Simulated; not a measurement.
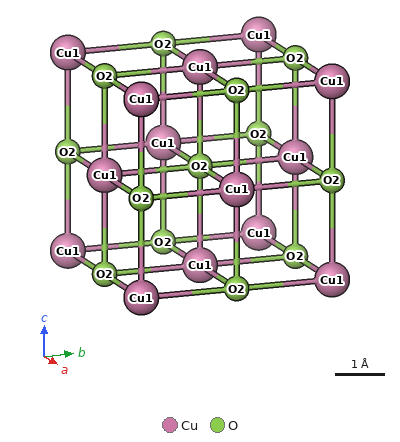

Figure 1. The structure as given in the input (ball-and-stick view of the cell 4 times as large as that of the calculation, set on its symmetry axes, seen slightly off an axis; atoms are numbered from 1 in the order of the input).

# CuO: a failed or faulty run and its cure

System: CuO (Fm-3m, 2 atoms in the cell, total charge +10).
Method of run A: DFT, PBE, plane waves, PAW, no spin polarisation.

The structure was made by a generator, so it may or may not be a known phase. Some settings of this run were made unusual or wrong on purpose. Text and figures count atoms from 1; the logs count them from 0 in places.

## Input, run A
```yaml
crystal:
  lattice:
    - [0.0, 2.1006011015, 2.1006011015]
    - [2.1006011015, 0.0, 2.1006011015]
    - [2.1006011015, 2.1006011015, 0.0]
  atoms:
    - { symbol: Cu, position: [0.0, 0.0, 0.0] }
    - { symbol: O, position: [0.5, 0.5, 0.5] }
basis:
  ecutwfc: 420
kpoints:
  mp_grid: { grid: [22, 22, 22] }
hamiltonian:
  xc: pbe
scf:
  occupations: { method: gaussian, width: 0.1 }
  max_iter: 75
output:
  forces: true
  eigenvalues: true
  stress: true
total_charge: 10
```

Launched with:
```bash
dft run input.yaml --threads 1 --pin off --max-ram 2560MiB --backend cpu --events-out ev --progress --plain --runs-dir out
```

Hardware: 1 thread of Intel Xeon (Granite Rapids), 128 GiB of memory available, shared host.

## Output, shortened to warnings, some set-up lines, iterations and results (run A)
```
Basis set: ecut = 420 eV, 339 PW (Γ), exchange–correlation on 40×40×40 points (8 copies of the dense FFT grid, shifted against one another)
Symmetry: 48 space group operations
k-points: 328 of 10648
Initial density: superposition of atomic densities (neutral atoms scaled as one to the charged cell's electrons: chi_scale 0, normalization atom), corrected by the library's trained network
[...]
SCF iter   1: F=—  HF=-7468.207750 eV  |F-HF|=—  |Δ(HF+E_count)|=         —  Δρ=1.81e0  dr2=3.94e2  ethr=1.77e-3  ⟨swp⟩=8.5  Hψ=34823  notcnv=0
SCF iter   2: F=—  HF=-7278.348746 eV  |F-HF|=—  |Δ(HF+E_count)|=    1.90e2  Δρ=1.09e0  dr2=1.83e2  ethr=1.77e-3  ⟨swp⟩=8.3  Hψ=16152  notcnv=0  defer=120
SCF iter   3: F=—  HF=-7438.619683 eV  |F-HF|=—  |Δ(HF+E_count)|=    1.60e2  Δρ=2.48e0  dr2=8.18e2  ethr=1.77e-3  ⟨swp⟩=10.1  Hψ=30624  notcnv=7  defer=216  recentre
SCF iter   4: F=—  HF=-7224.382122 eV  |F-HF|=—  |Δ(HF+E_count)|=    2.14e2  Δρ=3.05e-1  dr2=1.68e1  ethr=1.77e-3  ⟨swp⟩=6.9  Hψ=17942  notcnv=0  defer=38
SCF iter   5: F=—  HF=-7240.029337 eV  |F-HF|=—  |Δ(HF+E_count)|=    1.56e1  Δρ=1.73e0  dr2=4.20e2  ethr=1.77e-3  ⟨swp⟩=5.4  Hψ=15889  notcnv=0  defer=11  recentre
[... 13 lines ...]
SCF iter  19: F=—  HF=-7229.847175 eV  |F-HF|=—  |Δ(HF+E_count)|=   3.60e-4  Δρ=2.17e-3  dr2=6.83e-4  ethr=8.75e-6  ⟨swp⟩=1.0  Hψ=3939  notcnv=0
SCF iter  20: F=—  HF=-7229.846787 eV  |F-HF|=—  |Δ(HF+E_count)|=   3.88e-4  Δρ=4.51e-5  dr2=1.30e-7  ethr=4.55e-6  ⟨swp⟩=2.8  Hψ=7787  notcnv=0
SCF iter  21: F=—  HF=-7229.847021 eV  |F-HF|=—  |Δ(HF+E_count)|=   2.34e-4  Δρ=3.28e-5  dr2=3.06e-8  ethr=6.67e-10  ⟨swp⟩=8.8  Hψ=29486  notcnv=0
SCF iter  22: F=-7229.847021 eV  HF=-7229.847021 eV  |F-HF|=1.72e-9  |Δ(HF+E_count)|=   2.09e-9  Δρ=1.55e-5  dr2=6.94e-9  ethr=2.04e-10  ⟨swp⟩=3.0  Hψ=10699  notcnv=0
SCF 1 converged in 22 iterations: F = -7229.847021 eV  dr2 = 6.94e-9
SCF converged after 22 iterations
Free energy (F): -7229.847021 eV
Harris-Foulkes:  -7229.847021 eV  (|F-HF|=1.72e-9)
Internal energy: -7229.623402 eV  (E = F + TS)
E sigma→0 (E₀):  -7229.735212 eV
Entropy (-TS):   -0.223619 eV (-111.809 meV/atom)
Fermi energy:    -13.320791 eV
--- Per-component energies (eV) ---
  E_band       = -858.838399
  E_kinetic    = 269.138740
  E_local      = -3773.903297  (includes V_loc(G=0)·N_el)
  E_nonlocal   = 131.802555
  E_hartree    = 1381.675002
  E_xc         = -84.493698
  E_vxc        = -106.069389  (∫ρ·V_xc dr)
  E_paw        = -1608.688258  (= ΣΔE_a)
  E_vpaw       = -143.155306  (= ΣTr[D̂ρ^β])
  E_aug_tail   = -0.000501  (compensation charges beyond the density's cutoff)
  E_ewald      = -3545.153946
  E_smearing   = -0.223619  (= −TS)
  E_closure    = 0.000000  (closes the sum)
  E_deformation_potential = 197.960604  (in the stress; not in F)
  Σ components = -7229.847021   (vs F -7229.847021, Δ=0.00e0)
--- Forces (eV/Å), atoms counted from 1 ---
  atom   1  Cu    -0.00000000     0.00000000    -0.00000000
  atom   2  O      0.00000000    -0.00000000     0.00000000
  max |Σ_I F_I| component: 7.23e-30 eV/Å
--- Stress (GPa, compression-positive) ---
     -186.273120      -0.000000       0.000000
        0.000000    -186.273120      -0.000000
        0.000000       0.000000    -186.273120
  P = ⅓ Tr σ = -186.2731 GPa (-1862.731 kbar)
```

Question: Diagnose this run and give a change of the input that cures it.

Answer: This input holds a deliberate fault: a charge that the system can't hold (`total_charge`). So large a charge makes the cell unphysical, and its energy depends on the uniform background. The run converged all the same; its numbers are those of the faulty input and shouldn't be used.

A run of the same system that converges differs from this input as follows (lines with − go, lines with + come):
```diff
-  max_iter: 75
-total_charge: 10
```

## Output, shortened to warnings, some set-up lines, iterations and results (run B)
```
Basis set: ecut = 420 eV, 339 PW (Γ), exchange–correlation on 40×40×40 points (8 copies of the dense FFT grid, shifted against one another)
Symmetry: 48 space group operations
k-points: 328 of 10648
Initial density: superposition of atomic densities (neutral atoms: chi_scale 0, normalization atom), corrected by the library's trained network
[...]
SCF iter   1: F=—  HF=-7190.918689 eV  |F-HF|=—  |Δ(HF+E_count)|=         —  Δρ=1.16e-3  dr2=1.07e-4  ethr=1.77e-3  ⟨swp⟩=5.0  Hψ=23527  notcnv=0
SCF iter   2: F=—  HF=-7190.919118 eV  |F-HF|=—  |Δ(HF+E_count)|=   4.29e-4  Δρ=7.04e-4  dr2=4.76e-5  ethr=4.28e-7  ⟨swp⟩=3.0  Hψ=13888  notcnv=0
SCF iter   3: F=—  HF=-7190.919195 eV  |F-HF|=—  |Δ(HF+E_count)|=   7.77e-5  Δρ=1.17e-4  dr2=2.57e-6  ethr=1.90e-7  ⟨swp⟩=2.8  Hψ=8436  notcnv=0
SCF iter   4: F=—  HF=-7190.919195 eV  |F-HF|=—  |Δ(HF+E_count)|=   6.72e-7  Δρ=6.07e-5  dr2=2.88e-7  ethr=1.03e-8  ⟨swp⟩=2.6  Hψ=8583  notcnv=0
SCF iter   5: F=-7190.919195 eV  HF=-7190.919195 eV  |F-HF|=6.62e-8  |Δ(HF+E_count)|=   2.10e-7  Δρ=1.87e-5  dr2=3.92e-8  ethr=1.15e-9  ⟨swp⟩=2.1  Hψ=8481  notcnv=0
SCF iter   6: F=-7190.919195 eV  HF=-7190.919195 eV  |F-HF|=3.26e-10  |Δ(HF+E_count)|=   4.31e-9  Δρ=1.47e-6  dr2=1.43e-10  ethr=1.57e-10  ⟨swp⟩=2.5  Hψ=19222  notcnv=0
SCF 1 converged in 6 iterations: F = -7190.919195 eV  dr2 = 1.43e-10
SCF converged after 6 iterations
Free energy (F): -7190.919195 eV
Harris-Foulkes:  -7190.919195 eV  (|F-HF|=3.26e-10)
Internal energy: -7190.912769 eV  (E = F + TS)
E sigma→0 (E₀):  -7190.915982 eV
Entropy (-TS):   -0.006426 eV (-3.213 meV/atom)
Fermi energy:    13.666289 eV
--- Per-component energies (eV) ---
  E_band       = -383.460450
  E_kinetic    = 471.390045
  E_local      = -4552.369687  (includes V_loc(G=0)·N_el)
  E_nonlocal   = 443.614577
  E_hartree    = 1976.447139
  E_xc         = -161.729368
  E_vxc        = -207.652545  (∫ρ·V_xc dr)
  E_paw        = -1823.113946  (= ΣΔE_a)
  E_vpaw       = -491.339247  (= ΣTr[D̂ρ^β])
  E_aug_tail   = 0.002416  (compensation charges beyond the density's cutoff)
  E_ewald      = -3545.153946
  E_smearing   = -0.006426  (= −TS)
  E_closure    = -0.000000  (closes the sum)
  Σ components = -7190.919195   (vs F -7190.919195, Δ=0.00e0)
--- Forces (eV/Å), atoms counted from 1 ---
  atom   1  Cu    -0.00000000     0.00000000     0.00000000
  atom   2  O      0.00000000    -0.00000000     0.00000000
  max |Σ_I F_I| component: 1.47e-29 eV/Å
--- Stress (GPa, compression-positive) ---
        5.792004       0.000000       0.000000
       -0.000000       5.792004      -0.000000
        0.000000      -0.000000       5.792004
  P = ⅓ Tr σ = 5.7920 GPa (57.920 kbar)
```

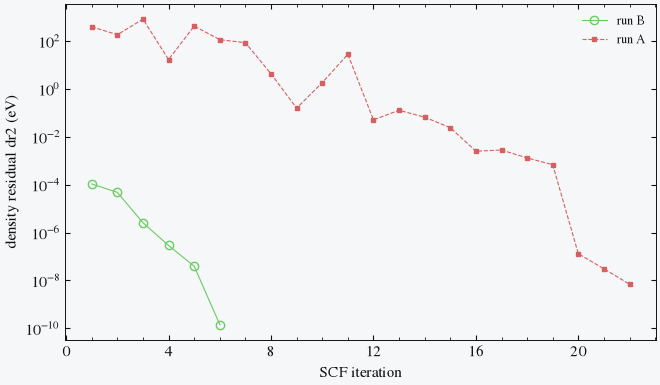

Figure 2. Convergence of the two runs: density residual dr2 against the SCF iteration. Run B takes 6 iterations in all, and run A takes 22.

## The two runs side by side

| quantity | run A | run B |
| --- | --- | --- |
| outcome | converged | converged |
| free energy per atom (eV) | −3614.9235 | −3595.4596 |
| energy per atom, smearing taken to zero (eV) | −3614.8676 | −3595.4580 |
| gap on the mesh (eV) | 0.00 | 0.00 |
| pressure (GPa) | −186.27 | 5.79 |
| largest force (eV/Å) | 0.000 | 0.000 |
| SCF iterations | 22 | 6 |
| irreducible k-points | 328 | 328 |
| plane waves at Γ | 339 | 339 |
| wall time (shared host) | 7.5 s | 2.8 s |

The total energies belong to different systems, so their difference says nothing on which is more stable or more accurate. The pressure goes from −186.27 to 5.79 GPa. A charged cell is computed with a uniform neutralising background, so its energy and pressure depend on the cell and aren't those of a real crystal. The SCF takes 6 iterations against 22. On the same kind of shared host run B took about 0.37 times as long.

Notes on run B: The run has no spin polarisation, so a magnetic state may lie lower. The cell is under a pressure of 5.8 GPa at this level, so it is not at its volume of zero pressure.
